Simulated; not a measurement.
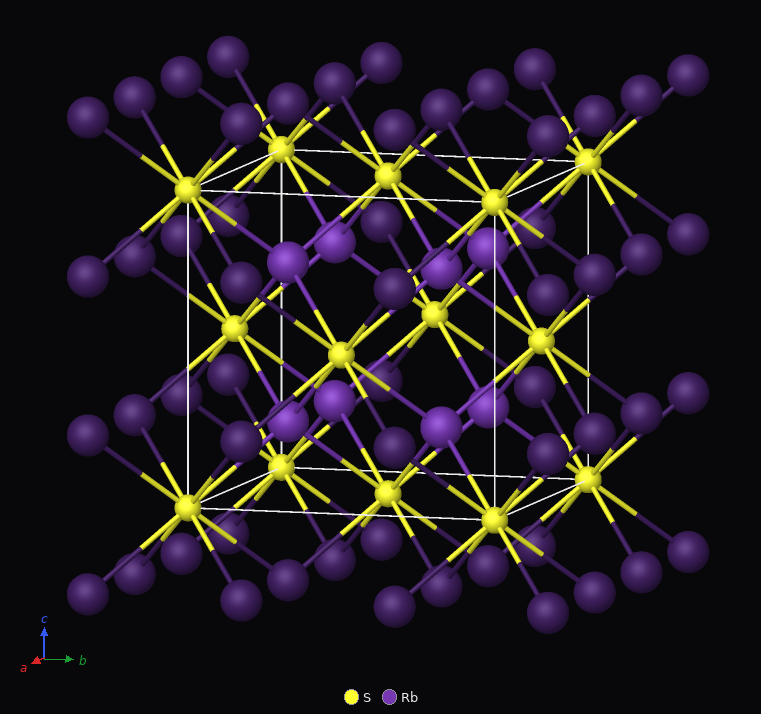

The figure gives a ball-and-stick picture of the atoms, viewed slightly off an axis. The lines enclose the conventional unit cell; boundary atoms appear with their images. The bonded neighbours beyond the faces are included, in fainter colours.

Rb2S, antifluorite, space group Fm-3m (No. 225), a = 7.769 Å, b = 7.769 Å, c = 7.769 Å, α = 90.00°, β = 90.00°, γ = 90.00°. The model was built from a structure type filled with these elements by a generator (whether the compound takes this form wasn't checked). Earlier steps of the study may have refined or changed the cell and positions. It went into a calculation with the program.

This one geometry was computed with an electronic-structure code (DFT, plane waves, PAW) at six levels of theory: PBE, PBE with spin-orbit coupling, Hartree-Fock, LDA, dielectric-dependent PBE0 (fraction 1/eps_inf of PBE) and HSE06. It was relaxed beforehand with r2SCAN.

Question: Which level gives the highest pressure at this volume, and what does that say about its equilibrium volume?

Answer: Highest: Hartree-Fock (2.0 GPa), which points to the largest equilibrium volume. Lowest, with the smallest volume: LDA (-1.6 GPa). Levels within 0.5 GPa of each other can't be told apart.

Question: How does the band gap change with the level of theory?

Answer: LDA: a gap of 1.72 eV, indirect; PBE with spin-orbit coupling: a gap of 2.01 eV, indirect; PBE: a gap of 2.02 eV, indirect; HSE06: a gap of 2.92 eV, indirect; dielectric-dependent PBE0 (fraction 1/eps_inf of PBE): a gap of 4.04 eV, indirect; Hartree-Fock: a gap of 8.45 eV, indirect.

Question: Collect the results in a table.

Answer:
| level | cutoff (eV) | k-mesh of the run's cell | gap (eV) | pressure (GPa) |
| --- | --- | --- | --- | --- |
| PBE | 420 | 6×6×6 | 2.02 | 0.4 |
| PBE with spin-orbit coupling | 420 | 6×6×6 | 2.01 | 0.4 |
| Hartree-Fock | 420 | 4×4×4 | 8.45 | 2.0 |
| LDA | 420 | 6×6×6 | 1.72 | -1.6 |
| dielectric-dependent PBE0 (fraction 1/eps_inf of PBE) | 420 | 4×4×4 | 4.04 | 0.0 |
| HSE06 | 420 | 4×4×4 | 2.92 | 0.1 |

Gaps are taken on the k-mesh, the band path or extra points of each run.

Run times: 6 timed runs behind this (inputs of 3 atoms) took 1.6 to 63 s of wall time each (median 30 s), on 2 threads of Intel Xeon Platinum 8375C (Ice Lake). Of these: LDA single point, 1.6 s; PBE band structure, 2.6 s; HSE06 single point, 62 s. Launch command: `dft run input.yaml --threads 2 --pin off --max-ram 2211MiB --backend cpu --events-out ev --progress --plain --runs-dir out`. The times give a sense of scale, and aren't a controlled comparison. The hosts were shared, so the times are rough. The program was a development build.
